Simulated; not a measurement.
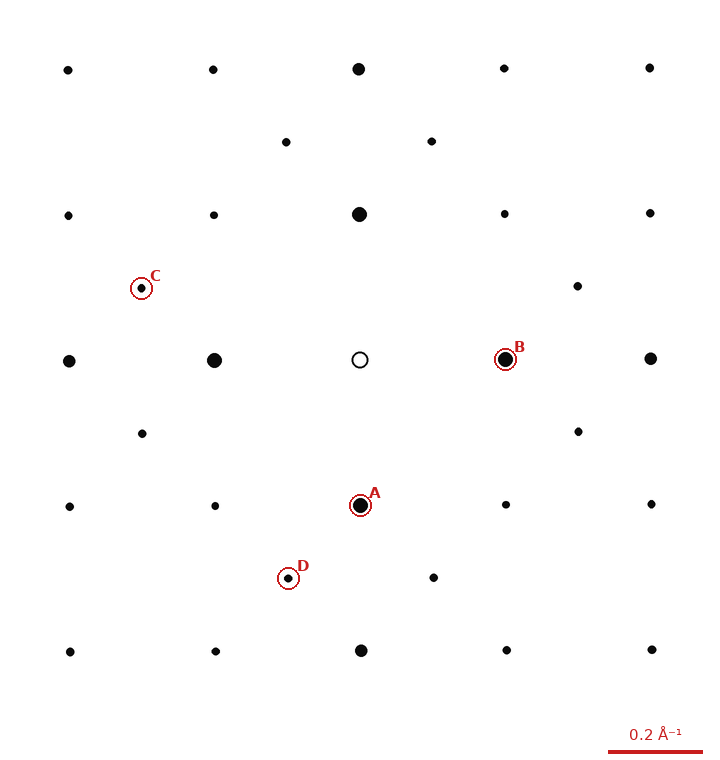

Computed electron diffraction pattern, 80 kV, single scattering only, B = 0.3 Å². The zone axis points towards the electron source and the pattern is seen from the source side.

Crystal: VO2, space group P4_2/mnm (No. 136), a = 4.534 Å, c = 2.981 Å. Structure: the end point of a relaxation (final pressure about -12 GPa) with DFT, PAW plane waves, r2scan; the starting structure was generated, so it need not be a known form of this composition.

Spot A is indexed -1 -1 0 and spot B 1 -1 0.

> Give hkl for C, D.

C = −(1/2)A − (3/2)B = -1 2 0 (d = 2.028 Å). D = (3/2)A − (1/2)B = -2 -1 0 (d = 2.028 Å).

> Which zone axis is this?

The cross product of A and B is parallel to [001]; every spot obeys hu + kv + lw = 0.

> What are the spacings of A and B and the angle between them?

d(A) = 3.206 Å, d(B) = 3.206 Å, and the angle is 90.0°.

Cost: the run behind this (6 atoms in its input) took 1.7 min of wall time on 2 threads of Intel Xeon Platinum 8175M (Skylake/Cascade Lake), with a peak memory of 0.69 GiB. The host was shared, so the time is rough. The program was a development build.
